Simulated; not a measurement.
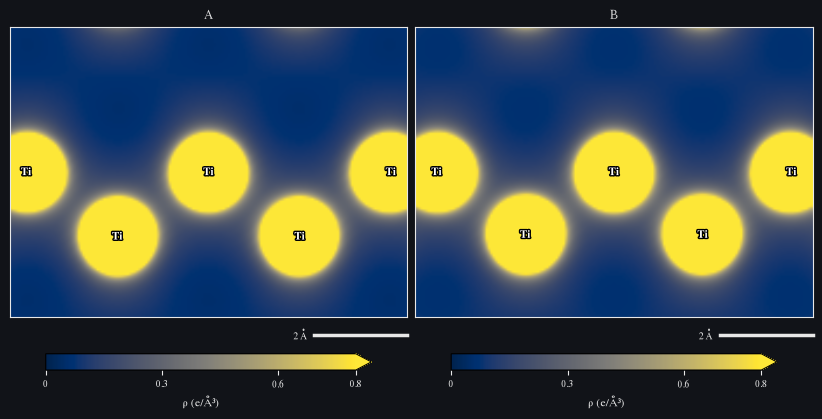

Ti. The valence charge density (pseudo) of two cells that differ in size, on the (101̄) plane of each (indices in the axes of the calculation cell), at one length scale and on one colour scale: A has 21.6 Å³ an atom and B 19.8.

The calculation used DFT, r2SCAN, plane waves (500 eV) with PAW, scalar-relativistic.

In a PAW calculation such maps are meaningful between the atoms, not at the nuclei.

### What does the compression do to the bonding and the properties?

From the larger cell to the smaller, the shortest Ti–Ti contact goes from 2.41 to 2.34 Å, and the density at its midpoint from 0.3 to 0.33 e/Å³; the pressure goes from −0.1 to 2.8 GPa.

Time and hardware: of two timed runs behind this (r2SCAN equation of state), the shorter took 9.9 s of wall time and the longer 12 s, on one thread of Intel Xeon Platinum 8259CL (Skylake/Cascade Lake). Shared hosts; development build.
